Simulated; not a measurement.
## Geometry relaxation of Si₂O (part 2 of 2)

Si₂O (6 atoms in the cell); DFT PBE, scalar-relativistic, plane waves, PAW, no spin polarisation; cutoff 420 eV, 2×6×6 k-mesh, Gaussian smearing of 0.1 eV. The structure was made by a generator; it need not be a known phase. It belongs to a series of runs on one base structure; here: random cell with space group Ama2 (No. 40).

Geometry of the input (Å; fractional positions):
```
8.0242  0.0000  0.0000
0.0000  2.1312  2.4436
0.0000  -2.1312  2.4436
Si 0.1250  0.3118  0.9721
Si 0.3750  0.3118  0.9721
Si 0.6250  0.9721  0.3118
Si 0.8750  0.9721  0.3118
O  0.7500  0.1667  0.8333
O  0.2500  0.8333  0.1667
```

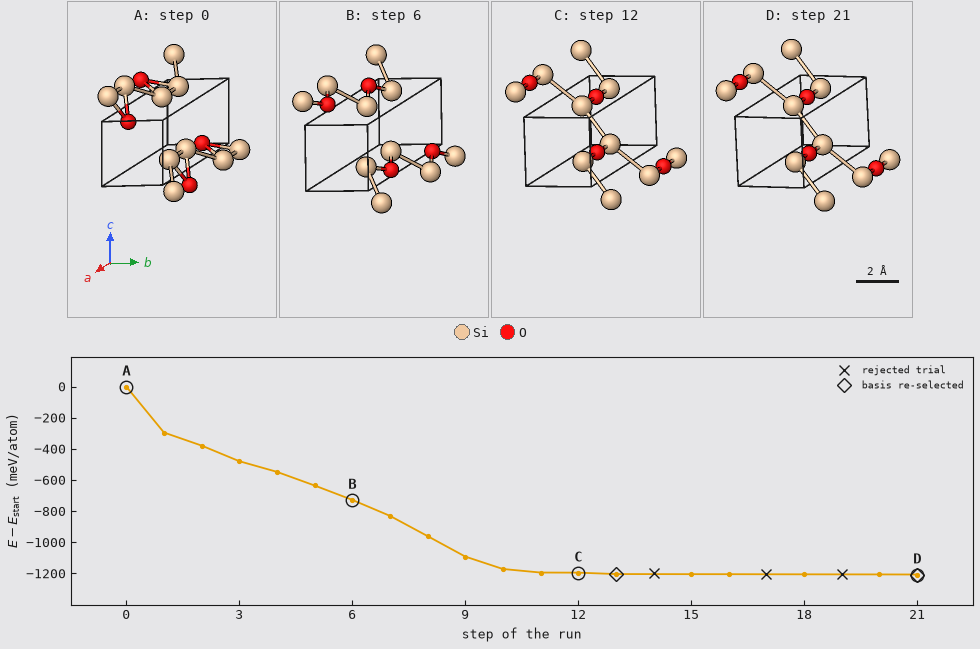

Figure 1. Frames of the relaxation (ball-and-stick view of the cell of the calculation, with bonded neighbours outside it, seen slightly off an axis) above the curves, on which the letters mark them (the first geometry is step 0 here and step 1 in the log).

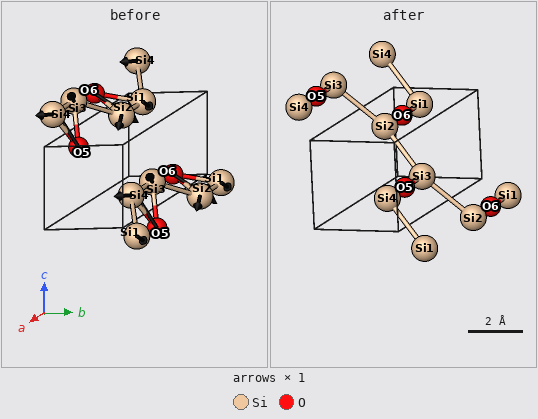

Figure 2. Before (left) and after (right) the relaxation, at one scale (ball-and-stick view of the cell of the calculation, with bonded neighbours outside it, seen slightly off an axis). The black arrows give the displacements (without the part carried along by the change of the cell), at true length. The energy falls by 1206 meV per atom in 19 geometry steps. The largest force component goes from 6.3 to 0.0012 eV/Å. The pressure goes from 16.10 to 0.07 GPa. The line search rejected the trial steps at points 14, 17, 19 (counted from 0) and went back. 1 further SCF at an unchanged geometry re-selected the plane-wave basis for the new cell. The largest moves relative to the cell, 2.06 Å, are those of O5 and O6. Largest moves by element: O 2.06 Å, Si 0.80 Å. Cell: a 8.024 → 7.940 Å (−1.0 %), b = c 3.242 → 3.458 Å (+6.7 %), α 82.2° → 88.0°. Volume +13.6 %. Among the contacts that change: Si1–Si2 2.006 → 3.310 Å, Si1–Si4 3.456 → 2.491 Å, Si1–O6 1.883 → 1.655 Å. New near contacts form: Si1–Si4 (3.46 → 2.49 Å), Si2–Si3 (3.46 → 2.49 Å). Near contacts open: Si1–Si2 (2.01 → 3.31 Å), Si3–Si4 (2.01 → 3.31 Å). Among the angles that change: Si3–O5–Si4 64.4° → 180.0°, Si1–Si4–O5 89.2° → 105.4°. The space group (tolerance 0.01 Å) goes from Ama2 (No. 40) to Fmmm (No. 69). The energy change given includes the shifts at the re-selections in mid-walk, which come without any move. A last SCF at the same geometry on a re-selected plane-wave basis shifts the energy by −0.6 meV per atom. (Atoms are counted from 1 in the order of the input.)

```
basis re-selected at this cell: Δ(F+E_penalty+E_count) = -3.341e-3 eV, ΔP = +0.029 GPa vs the last step (what re-selecting the basis moved, of the pressure what is left beyond the Pulay correction that the steps carried, after the strain that the cell walked since its last selection, with what the two solves' SCF thresholds leave and, on support functions, any second-order correction that the steps lacked; it is no measure of the basis error at this ecutwfc). This SCF's stress stands 1.49e-1 GPa from its target on what of the cell is left free (relax.cell.stress_tol is 4.00e-1 GPa) and its largest allowed force component is 1.16e-3 eV/Å (relax.f_tol is 4.00e-2 eV/Å): within both
SCF converged after 4 iterations
Free energy (F): -3678.383500 eV
Harris-Foulkes:  -3678.383500 eV  (|F-HF|=6.38e-9)
Internal energy: -3678.374794 eV  (E = F + TS)
E sigma→0 (E₀):  -3678.379147 eV
Entropy (-TS):   -0.008706 eV (-1.451 meV/atom)
Fermi energy:    6.699855 eV
--- Per-component energies (eV) ---
  E_band       = -33.218122
  E_kinetic    = 518.030818
  E_local      = -1077.780590  (includes V_loc(G=0)·N_el)
  E_nonlocal   = 197.696636
  E_hartree    = 393.106232
  E_xc         = -368.494846
  E_vxc        = -375.474125  (∫ρ·V_xc dr)
  E_paw        = -2367.506132  (= ΣΔE_a)
  E_vpaw       = -81.908172  (= ΣTr[D̂ρ^β])
  E_aug_tail   = 0.005088  (compensation charges beyond the density's cutoff)
  E_ewald      = -973.431999
  E_smearing   = -0.008706  (= −TS)
  E_closure    = -0.000000  (closes the sum)
  Σ components = -3678.383500   (vs F -3678.383500, Δ=0.00e0)
--- Forces (eV/Å), atoms counted from 1 ---
  atom   1  Si     0.00116048    -0.00010787     0.00006925
  atom   2  Si    -0.00116048    -0.00010787     0.00006925
  atom   3  Si     0.00116048     0.00010787     0.00006925
  atom   4  Si    -0.00116048     0.00010787     0.00006925
  atom   5  O      0.00000000    -0.00001357    -0.00013915
  atom   6  O      0.00000000     0.00001357    -0.00013915
  max |Σ_I F_I| component: 1.32e-6 eV/Å
--- Stress (GPa, compression-positive) ---
        0.013197      -0.000000      -0.000000
       -0.000000       0.148769       0.000000
       -0.000000       0.000000       0.043956
  P = ⅓ Tr σ = 0.0686 GPa (0.686 kbar)
--- Band table (eV; the first three rows and the last of 26) ---
  k-point 0: bands = ["-14.2916", "-14.1662", "-5.8296", "-3.5695", "-3.1734", "0.3012", "1.5263", "1.6380", "2.0042", "2.0311", "5.5787", "5.6702", "6.0954", "6.9806", "7.3842", "7.5926", "9.0816", "9.5349", "10.1037", "11.9807"]
  k-point 1: bands = ["-14.2556", "-14.1472", "-5.5780", "-3.3352", "-3.1913", "0.3019", "0.9501", "1.6645", "1.8757", "2.0350", "3.8996", "5.1099", "6.1517", "6.3405", "7.3897", "8.4841", "9.6862", "11.4408", "11.9909", "12.5338"]
  k-point 2: bands = ["-14.1769", "-14.1145", "-4.8854", "-3.3803", "-2.6543", "-0.3112", "0.3518", "1.7251", "1.8200", "1.8373", "2.0517", "3.1830", "7.0238", "7.5957", "8.0319", "9.5182", "10.4849", "10.7613", "10.9833", "11.4142"]
  k-point 25: bands = ["-14.0228", "-14.0228", "-3.4218", "-3.4218", "0.1639", "0.1639", "0.2249", "0.2249", "1.7684", "1.7684", "2.8814", "2.8814", "3.3495", "3.3495", "3.4019", "3.4019", "12.0798", "12.0798", "12.4414", "12.4414"]
--- Relaxed structure (20 steps of the walk, 17 accepted, 2 SCFs on fresh bases) ---
  F+E_penalty+E_count = -3678.38350003 eV   max|allowed force component| = 1.160e-3 eV/Å   (the final SCF, on the basis selected at the relaxed cell)
  cell:  # Å, volume = 94.9198 Å³
    - [7.940471110566994, 0.0, 0.0]
    - [0.0, 2.4024635378888095, 2.487846873000511]
    - [0.0, -2.4024635378888095, 2.487846873000511]
  atoms:
    - { symbol: Si, position: [0.041546343853514994, 0.344604813420966, 0.8446003822379946] }
    - { symbol: Si, position: [0.45845365614648487, 0.344604813420966, 0.8446003822379946] }
    - { symbol: Si, position: [0.5415463438535147, 0.8446003822379946, 0.344604813420966] }
    - { symbol: Si, position: [0.9584536561464849, 0.8446003822379946, 0.344604813420966] }
    - { symbol: O, position: [0.7499999999999999, -0.15531088680864102, 1.3446901840907202] }
    - { symbol: O, position: [0.24999999999999997, 1.34469018409072, -0.1553108868086409] }
```

**Trajectory as extended XYZ (Å, eV, eV/Å), 13 of the 22 frames kept, from step=1 to step=22**
```
6
Lattice="8.0242 0.0000 0.0000 0.0000 2.1312 2.4436 0.0000 -2.1312 2.4436" Properties=species:S:1:pos:R:3:forces:R:3 step=1 energy=-3671.14354 pressure_GPa=16.10
Si    1.0030   -1.4073    3.1373   -6.2896  -0.1594  -0.4000
Si    3.0091   -1.4073    3.1373    6.2896  -0.1594  -0.4000
Si    5.0151    1.4073    3.1373   -6.2896   0.1594  -0.4000
Si    7.0212    1.4073    3.1373    6.2896   0.1594  -0.4000
O     6.0182   -1.4208    2.4436    0.0000  -0.2495   0.8000
O     2.0061    1.4208    2.4436    0.0000   0.2495   0.8000
6
Lattice="8.3567 0.0000 0.0000 0.0000 2.2151 2.2461 0.0000 -2.2151 2.2461" Properties=species:S:1:pos:R:3:forces:R:3 step=3 energy=-3673.41717 pressure_GPa=0.52
Si    0.8998   -1.3526    2.7973   -0.2566  -0.7238  -0.3896
Si    3.2786   -1.3526    2.7973    0.2566  -0.7238  -0.3896
Si    5.0781    1.3526    2.7973   -0.2566   0.7238  -0.3896
Si    7.4569    1.3526    2.7973    0.2566   0.7238  -0.3896
O     6.2675   -1.6795    2.4192    0.0000  -1.1009   0.7792
O     2.0892    1.6795    2.4192    0.0000   1.1009   0.7792
6
Lattice="8.5586 0.0000 0.0000 0.0000 2.2461 2.4044 0.0000 -2.2461 2.4044" Properties=species:S:1:pos:R:3:forces:R:3 step=5 energy=-3674.42886 pressure_GPa=4.57
Si    0.8662   -1.3965    2.8735   -1.2080   0.2689  -0.0116
Si    3.4132   -1.3965    2.8735    1.2080   0.2689  -0.0116
Si    5.1455    1.3965    2.8735   -1.2080  -0.2689  -0.0116
Si    7.6925    1.3965    2.8735    1.2080  -0.2689  -0.0116
O     6.4190   -1.9939    2.8313    0.0000   0.6114   0.0232
O     2.1397    1.9939    2.8313    0.0000  -0.6114   0.0232
6
Lattice="8.7858 0.0000 0.0000 0.0000 2.1966 2.4450 0.0000 -2.1966 2.4450" Properties=species:S:1:pos:R:3:forces:R:3 step=6 energy=-3674.95431 pressure_GPa=1.46
Si    0.8010   -1.2887    2.9033   -1.3022  -0.1213   0.0066
Si    3.5919   -1.2887    2.9033    1.3022  -0.1213   0.0066
Si    5.1939    1.2887    2.9033   -1.3022   0.1213   0.0066
Si    7.9848    1.2887    2.9033    1.3022   0.1213   0.0066
O     6.5894   -2.1524    2.9166    0.0000  -0.2386  -0.0132
O     2.1965    2.1524    2.9166    0.0000   0.2386  -0.0132
6
Lattice="8.9453 0.0000 0.0000 0.0000 2.2068 2.4284 0.0000 -2.2068 2.4284" Properties=species:S:1:pos:R:3:forces:R:3 step=8 energy=-3676.12286 pressure_GPa=-4.18
Si    0.6349   -1.2095    2.8505   -0.3713  -0.1355   0.0704
Si    3.8378   -1.2095    2.8505    0.3713  -0.1355   0.0704
Si    5.1076    1.2095    2.8505   -0.3713   0.1355   0.0704
Si    8.3104    1.2095    2.8505    0.3713   0.1355   0.0704
O     6.7090   -2.5619    2.9631    0.0000  -1.1805  -0.1408
O     2.2363    2.5619    2.9631    0.0000   1.1805  -0.1408
6
Lattice="8.3535 0.0000 0.0000 0.0000 2.2645 2.4536 0.0000 -2.2645 2.4536" Properties=species:S:1:pos:R:3:forces:R:3 step=10 energy=-3677.69181 pressure_GPa=-2.49
Si    0.4188   -1.1547    2.8786    0.4661  -0.2056   0.0686
Si    3.7579   -1.1547    2.8786   -0.4661  -0.2056   0.0686
Si    4.5956    1.1547    2.8786    0.4661   0.2056   0.0686
Si    7.9347    1.1547    2.8786   -0.4661   0.2056   0.0686
O     6.2651   -2.9981    2.9966    0.0000  -1.1672  -0.1372
O     2.0884    2.9981    2.9966    0.0000   1.1672  -0.1372
6
Lattice="7.9626 0.0000 0.0000 0.0000 2.3166 2.5037 0.0000 -2.3166 2.5037" Properties=species:S:1:pos:R:3:forces:R:3 step=11 energy=-3678.17060 pressure_GPa=1.25
Si    0.3476   -1.1542    2.9451    0.0131  -0.2772   0.0100
Si    3.6337   -1.1542    2.9451   -0.0131  -0.2772   0.0100
Si    4.3289    1.1542    2.9451    0.0131   0.2772   0.0100
Si    7.6150    1.1542    2.9451   -0.0131   0.2772   0.0100
O     5.9719   -3.2533    3.0424    0.0000  -0.6037  -0.0200
O     1.9906    3.2533    3.0424    0.0000   0.6037  -0.0200
6
Lattice="7.9681 0.0000 0.0000 0.0000 2.3405 2.5140 0.0000 -2.3405 2.5140" Properties=species:S:1:pos:R:3:forces:R:3 step=13 energy=-3678.31171 pressure_GPa=0.29
Si    0.3384   -1.1703    2.9783    0.0239  -0.0001   0.0024
Si    3.6457   -1.1703    2.9783   -0.0239  -0.0001   0.0024
Si    4.3224    1.1703    2.9783    0.0239   0.0001   0.0024
Si    7.6297    1.1703    2.9783   -0.0239   0.0001   0.0024
O     5.9761   -3.5106    3.0129    0.0000  -0.0005  -0.0047
O     1.9920    3.5106    3.0129    0.0000   0.0005  -0.0047
6
Lattice="7.9382 0.0000 0.0000 0.0000 2.3642 2.5325 0.0000 -2.3642 2.5325" Properties=species:S:1:pos:R:3:forces:R:3 step=15 energy=-3678.34243 pressure_GPa=1.43 accepted=F
Si    0.3481   -1.1979    3.0331   -0.6241   0.2002   0.0075
Si    3.6210   -1.1979    3.0331    0.6241   0.2002   0.0075
Si    4.3172    1.1979    3.0331   -0.6241  -0.2002   0.0075
Si    7.5901    1.1979    3.0331    0.6241  -0.2002   0.0075
O     5.9536   -3.5322    2.9692    0.0000  -0.0093  -0.0150
O     1.9845    3.5322    2.9692    0.0000   0.0093  -0.0150
6
Lattice="7.9589 0.0000 0.0000 0.0000 2.3661 2.5266 0.0000 -2.3661 2.5266" Properties=species:S:1:pos:R:3:forces:R:3 step=17 energy=-3678.37115 pressure_GPa=-0.01
Si    0.3349   -1.1830    3.0038   -0.0031  -0.0004   0.0003
Si    3.6446   -1.1830    3.0038    0.0031  -0.0004   0.0003
Si    4.3143    1.1830    3.0038   -0.0031   0.0004   0.0003
Si    7.6241    1.1830    3.0038    0.0031   0.0004   0.0003
O     5.9692   -3.5491    3.0067    0.0000   0.0000  -0.0006
O     1.9897    3.5491    3.0067    0.0000   0.0000  -0.0006
6
Lattice="7.9487 0.0000 0.0000 0.0000 2.3830 2.5088 0.0000 -2.3830 2.5088" Properties=species:S:1:pos:R:3:forces:R:3 step=19 energy=-3678.37628 pressure_GPa=0.04
Si    0.3322   -1.1915    2.9831   -0.0048   0.0001   0.0002
Si    3.6422   -1.1915    2.9831    0.0048   0.0001   0.0002
Si    4.3065    1.1915    2.9831   -0.0048  -0.0001   0.0002
Si    7.6166    1.1915    2.9831    0.0048  -0.0001   0.0002
O     5.9616   -3.5745    2.9847    0.0000   0.0000  -0.0004
O     1.9872    3.5745    2.9847    0.0000   0.0000  -0.0004
6
Lattice="7.9313 0.0000 0.0000 0.0000 2.4219 2.4674 0.0000 -2.4219 2.4674" Properties=species:S:1:pos:R:3:forces:R:3 step=20 energy=-3678.37550 pressure_GPa=0.04 accepted=F
Si    0.3272   -1.2111    2.9345    0.0250   0.0006  -0.0001
Si    3.6385   -1.2111    2.9345   -0.0250   0.0006  -0.0001
Si    4.2928    1.2111    2.9345    0.0250  -0.0006  -0.0001
Si    7.6041    1.2111    2.9345   -0.0250  -0.0006  -0.0001
O     5.9485   -3.6328    2.9342    0.0000  -0.0002   0.0002
O     1.9828    3.6328    2.9342    0.0000   0.0002   0.0002
6
Lattice="7.9405 0.0000 0.0000 0.0000 2.4025 2.4878 0.0000 -2.4025 2.4878" Properties=species:S:1:pos:R:3:forces:R:3 step=22 energy=-3678.38350 pressure_GPa=0.07
Si    0.3299   -1.2012    2.9586    0.0012  -0.0001   0.0001
Si    3.6403   -1.2012    2.9586   -0.0012  -0.0001   0.0001
Si    4.3001    1.2012    2.9586    0.0012   0.0001   0.0001
Si    7.6106    1.2012    2.9586   -0.0012   0.0001   0.0001
O     5.9554   -3.6037    2.9590    0.0000   0.0000  -0.0001
O     1.9851    3.6037    2.9590    0.0000   0.0000  -0.0001
```

Timing: the PBE cell relaxation behind this (6 atoms in its input) took 52 s of wall time on one thread of Intel Xeon 6975P-C (Granite Rapids), with a peak memory of 0.36 GiB. Command: `dft run input.yaml --threads 1 --pin off --max-ram 2560MiB --backend cpu --events-out ev --progress --plain --runs-dir out`. The host was shared with other jobs. The program was a development build.
